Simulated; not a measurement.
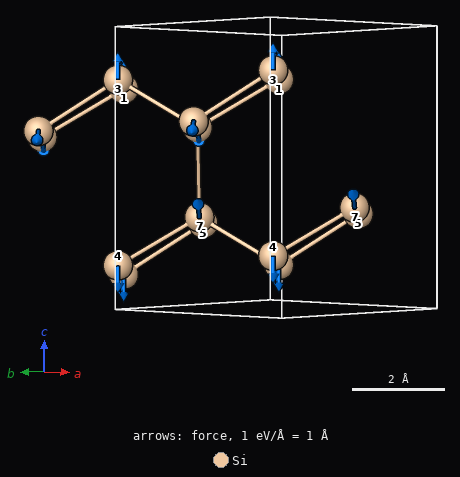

Starting geometry of solid Si (a generated structure, set up in Cmme) (coarse preliminary run) with the computed forces as blue arrows. Style: ball-and-stick. Shown: the cell of the calculation, repeated 1 × 2 × 1 with one cell outlined, from a free direction.

All numbers below come from an electronic-structure code, DFT PBE, scalar-relativistic, plane waves, PAW.

Input
```yaml
crystal:
  lattice:
    - [3.12717723, -3.52375703, 0.0]
    - [3.12717723, 3.52375703, 0.0]
    - [0.0, 0.0, 6.19873982]
  atoms:
    - { symbol: Si, position: [0.75, 0.75, 0.82809352] }
    - { symbol: Si, position: [0.75, 0.75, 0.17190648] }
    - { symbol: Si, position: [0.25, 0.25, 0.82809352] }
    - { symbol: Si, position: [0.25, 0.25, 0.17190648] }
    - { symbol: Si, position: [0.92037864, 0.42037864, 0.34692396] }
    - { symbol: Si, position: [0.07962136, 0.57962136, 0.65307604] }
    - { symbol: Si, position: [0.57962136, 0.07962136, 0.34692396] }
    - { symbol: Si, position: [0.42037864, 0.92037864, 0.65307604] }
basis:
  ecutwfc: 420
kpoints:
  mp_grid: { grid: [4, 4, 4] }
hamiltonian:
  xc: pbe
scf:
  occupations: { method: gaussian, width: 0.1 }
  lower_state_search: "off"
output:
  forces: true
  stress: true
  eigenvalues: true
relax:
  adjacent_minimum: "off"
  f_tol: 0.04
  max_steps: 70
  cell: { stress_tol: 0.4 }
```

Command:
```bash
dft run input.yaml --threads 1 --pin off --max-ram 2560MiB --backend cpu --events-out ev --progress --plain --runs-dir out
```

What follows when this structure is relaxed?

Answer. It isn't relaxed: the largest force vector, on Si atoms, is 0.99 eV/Å. The final displacements follow the starting forces only in part (cosine between the two patterns 0.57). After 6 accepted moves (7 points after the start) the energy has fallen by 513 meV per atom. Largest force component: 0.94 eV/Å at the start, 0.0026 eV/Å at the end. Pressure: 34.94 GPa at the start and 0.19 GPa at the end. At 1 point the geometry stayed and the basis and grid were re-selected for the new cell (energy shift of 3.6 meV per atom at most each time). The largest moves relative to the cell, 0.16 Å, are those of Si5, Si6, Si7 and Si8. Si6 goes along [−2 −2 1]. The volume changes by +22.0 %, with a = b 4.711 → 5.064 Å (+7.5 %), c 6.199 → 6.779 Å (+9.4 %), γ 96.8° → 106.6°. Near-neighbour distances that change, for instance: Si1–Si6 2.128 → 2.342 Å, Si5–Si6 2.143 → 2.351 Å, Si5–Si7 2.131 → 2.333 Å, Si1–Si2 2.131 → 2.300 Å. Bond angles that change, for instance: Si6–Si8–Si7 117.7° → 107.2°, Si1–Si8–Si3 111.8° → 120.1°, Si1–Si8–Si6 103.5° → 98.5°. The space group stays Cmme (No. 67). The run took 12 s on 1 thread of AMD EPYC 9R45 96-Core Processor (Zen 5), on a shared host, peak memory 0.46 GiB.
